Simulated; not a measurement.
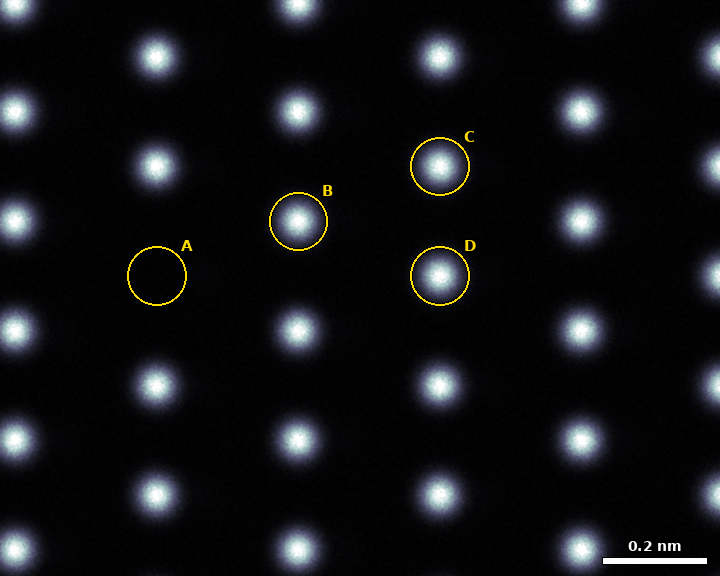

Z-contrast image of HfC (P-6m2, No. 187) along [101]. The image is simulated as a sum over atoms of Z^1.8, blurred by a 0.57 Å probe (no channelling). Shot noise was added.

The sample is 1 repeat (4.3 Å) thick. One point defect was put into the perfect crystal, without relaxing the atoms around it. Brightness is counted from the darkest point of the image. Host structure: coordinates from a relaxation at fixed volume with DFT PBEsol, scalar-relativistic, plane waves, PAW; the starting structure was generated, so it need not be a known form of this composition.

Question: Which ringed column holds the defect, and does it scatter more or less than its equals?

Answer: A; it scatters less. The column holds 1 atom (Hf) through the sample, and one Hf atom is missing, so its peak vanishes.

The PBEsol fixed-volume relaxation behind this (2 atoms in its input) took 12 s on 4 threads (processor not recorded). Command: `dft run input.yaml --threads 4 --pin off --max-ram 4096MiB --backend cpu --events-out ev --progress --plain --runs-dir out`. The program was a development build.
